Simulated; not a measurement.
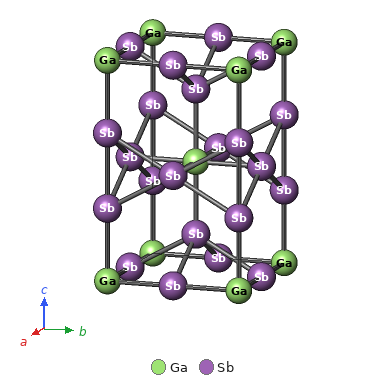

Figure: ball-and-stick view slightly off an axis. The edges of the conventional unit cell are marked. Cell: a = 5.57 Å, b = 5.57 Å, c = 9.04 Å, α = 90.00°, β = 90.00°, γ = 90.00°.

Origin of the cell: a structure type filled with these elements by a generator (whether the compound takes this form wasn't checked). Earlier steps of the study, as a rule a relaxation of our own, may have changed the cell and positions, so they can lie some per cent off the listed ones. It was the input of a calculation with the program.

### In words:

The structure is one of GaSb$_{4}$. The lattice is body-centred tetragonal and the space group I4/mmm (No. 139). It has 10 atoms to the cell (2 Ga, 8 Sb). The numbers of neighbours within bonding distance are Ga 6 and Sb 6.

Calculation details: unnamed code, DFT PBE, scalar-relativistic, plane waves, PAW; an energy cutoff of 420 eV, k-points about 0.16 Å⁻¹ apart, Gaussian smearing of 0.1 eV, no spin polarisation.

### Does it come out as a metal, or with a gap?

No gap: in this calculation bands cross the Fermi level.

### What are the atomic charges by Bader's partition?

Ga +0.19 e; Sb -0.08 to -0.02 e.

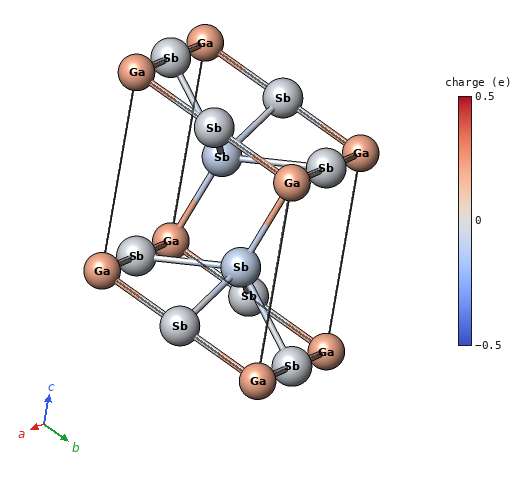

The atoms coloured by those charges. The run's cell of 5 atoms is drawn in a reduced setting, so axes and origin can differ from the first picture.

### Does this geometry sit at a stationary point of the energy?

Yes. All forces vanish to within 0.01 eV/Å. The pressure is 0.0 GPa, close to zero.

Cost: the PBE single point behind this (5 atoms in its input) needed 4.4 min on one thread of Intel Xeon at 2.5 GHz (Skylake/Cascade Lake), with a peak memory of 0.99 GiB. The command was `dft run input.yaml --threads 1 --pin off --max-ram 2560MiB --backend cpu --events-out ev --progress --plain --runs-dir out`. The host was shared, so the time is rough. The program was a development build.
